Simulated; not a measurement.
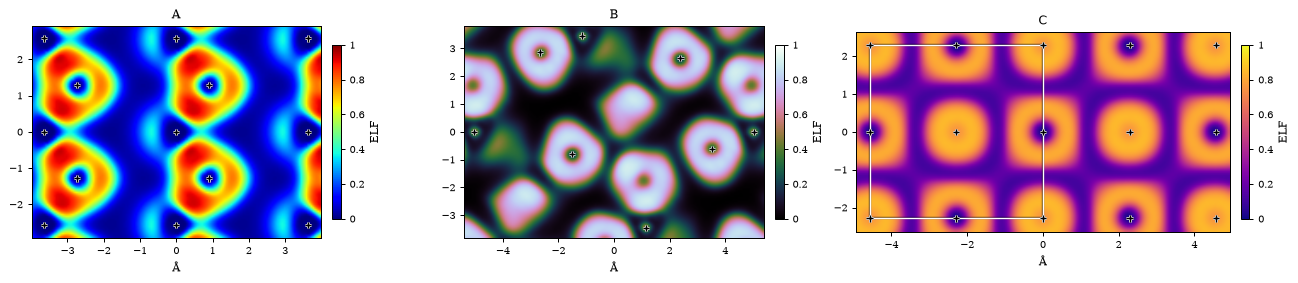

The electron localisation function of 3 systems, each on a plane through atoms (crosses mark nuclei in the plane).

Level of theory: DFT, PBE, plane-wave PAW, default files, scalar-relativistic.

System 1: HfN, the (001) plane of the conventional cell. Space group Fm-3m; computed pressure about −5 GPa in this cell; computed without spin polarisation.

System 2: BN, the (011) plane of the conventional cell. Space group F-43m; computed pressure about −4 GPa in this cell.

```
B N
1.0
     3.63894    0.00000    0.00000
     0.00000    0.00000   -3.63894
     0.00000    3.63894    0.00000
B N
4 4
Direct
  0.50000 0.50000 0.00000
  0.00000 0.50000 0.50000
  0.00000 0.00000 0.00000
  0.50000 0.00000 0.50000
  0.25000 0.75000 0.25000
  0.75000 0.75000 0.75000
  0.75000 0.25000 0.25000
  0.25000 0.25000 0.75000
```

System 3: Si2N2O, the (111) plane of the conventional cell. Space group Cmc2₁; computed pressure about 5 GPa in this cell.

> Match each panel to its system.

Panel A is system 2, BN: the plane holds B and N. B–N (1.58 Å): the ELF peaks at about 0.95 between the atoms, as expected for a polar covalent bond. Panel B is system 3, Si2N2O: the plane holds Si and O. Si–O (1.63 Å): the ELF peaks at about 0.85 between the atoms (a polar covalent bond). Panel C is system 1, HfN: the plane holds Hf and N. Hf–N (2.29 Å): the ELF peaks at about 0.80 in the valence shell of N, 0.7 Å from its nucleus, and is about 0.15 at the midpoint (no shared electron pair shows on this line).

Run times: 3 timed runs behind this (inputs of 2 to 10 atoms) took 2.1 to 22 s of wall time each, on 1 to 4 threads of Intel Xeon Platinum 8488C (Sapphire Rapids). Launch command of the longest: `dft run input.yaml --threads 4 --pin off --max-ram 8192MiB --backend cpu --events-out ev --progress --plain --runs-dir out`. The hosts were shared, so the times are rough. The program was a development build.
